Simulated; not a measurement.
System: YbSi2Ru2.

Input file:

```
crystal:
  lattice:
    - [-6.1959749303, -2.0653249768, 4.7601014795]
    - [-2.0653249768, 6.1959749303, -4.7601014795]
    - [2.0653249768, -6.1959749303, -4.7601014795]
  atoms:
    - { symbol: Yb, position: [0.4, 0.6, 0.8] }
    - { symbol: Yb, position: [0.0, 0.0, 0.0] }
    - { symbol: Yb, position: [0.2, 0.8, 0.4] }
    - { symbol: Yb, position: [0.8, 0.2, 0.6] }
    - { symbol: Yb, position: [0.6, 0.4, 0.2] }
    - { symbol: Ru, position: [0.7, 0.05, 0.15] }
    - { symbol: Ru, position: [0.3, 0.45, 0.35] }
    - { symbol: Ru, position: [0.5, 0.25, 0.75] }
    - { symbol: Ru, position: [0.1, 0.65, 0.95] }
    - { symbol: Ru, position: [0.9, 0.85, 0.55] }
    - { symbol: Ru, position: [0.5, 0.75, 0.25] }
    - { symbol: Ru, position: [0.1, 0.15, 0.45] }
    - { symbol: Ru, position: [0.3, 0.95, 0.85] }
    - { symbol: Ru, position: [0.9, 0.35, 0.05] }
    - { symbol: Ru, position: [0.7, 0.55, 0.65] }
    - { symbol: Si, position: [0.8, 0.8314052026, 0.2314052026] }
    - { symbol: Si, position: [0.4, 0.2314052026, 0.4314052026] }
    - { symbol: Si, position: [0.6, 0.0314052026, 0.8314052026] }
    - { symbol: Si, position: [0.2, 0.4314052026, 0.0314052026] }
    - { symbol: Si, position: [0.0, 0.6314052026, 0.6314052026] }
    - { symbol: Si, position: [0.8, 0.5685947974, 0.9685947974] }
    - { symbol: Si, position: [0.4, 0.9685947974, 0.1685947974] }
    - { symbol: Si, position: [0.6, 0.7685947974, 0.5685947974] }
    - { symbol: Si, position: [0.2, 0.1685947974, 0.7685947974] }
    - { symbol: Si, position: [1.0, 0.3685947974, 0.3685947974] }
basis:
  ecutwfc: 420
  xc_grid: 2
kpoints:
  mp_grid: { grid: [3, 3, 3], shift: [0.0, 0.0, 0.0] }
hamiltonian:
  xc: pbesol
scf:
  occupations: { method: gaussian, width: 0.05 }
output:
  forces: true
  stress: true
  eigenvalues: true
  write_density: true
  write_potential: true
  elf: true
  volumetric_format: npy
```

Launched as:

```sh
dft run input.yaml --threads 8 --pin off --max-ram 14336MiB --backend cpu --events-out ev --progress --plain --runs-dir out
```

Space group I4/mmm; a generated structure, not necessarily the stable one; computed without spin polarisation; no Hubbard U on the f states and no spin–orbit coupling.

All numbers below come from DFT PBEsol, scalar-relativistic, plane waves, PAW.

### What can the converged valence pseudo-density and electron localisation function tell about the bonding?

Yb–Si (3.18 Å): ρ at the midpoint is about 0.14 e/Å³; the ELF peaks at about 0.65 in the valence shell of Si, 1.0 Å from its nucleus, and drops to about 0.05 between the two atoms.

### Metal or insulator at this level of theory?

It has no gap at the Fermi level at this level of theory.

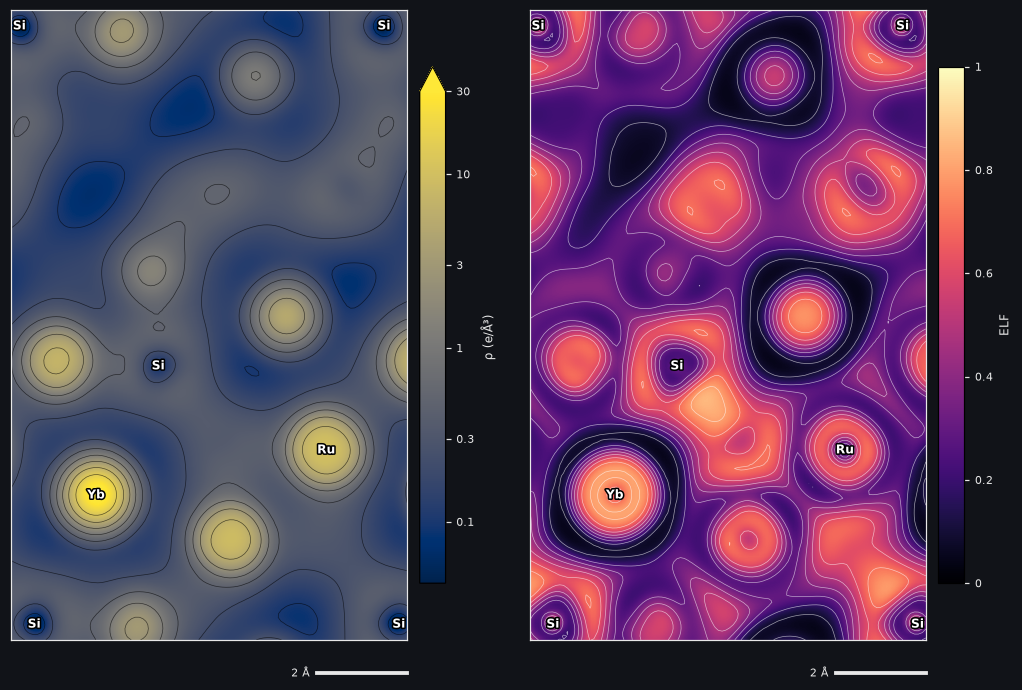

Computed valence pseudo-density and electron localisation function on the (101) plane of the calculation cell, in this order. Atoms just off the plane (Yb, 0.6 Å away, Ru, 0.3 Å away and Si, 0.5 Å away) can leave unmarked features too.

In a PAW calculation such maps are meaningful between the atoms, not at the nuclei.

Time and hardware: the PBEsol single point behind this (25 atoms in its input) took 11 s of wall time on 8 threads of Arm Neoverse V2, with a peak memory of 2.2 GiB. The host was shared, and the program was a development build.
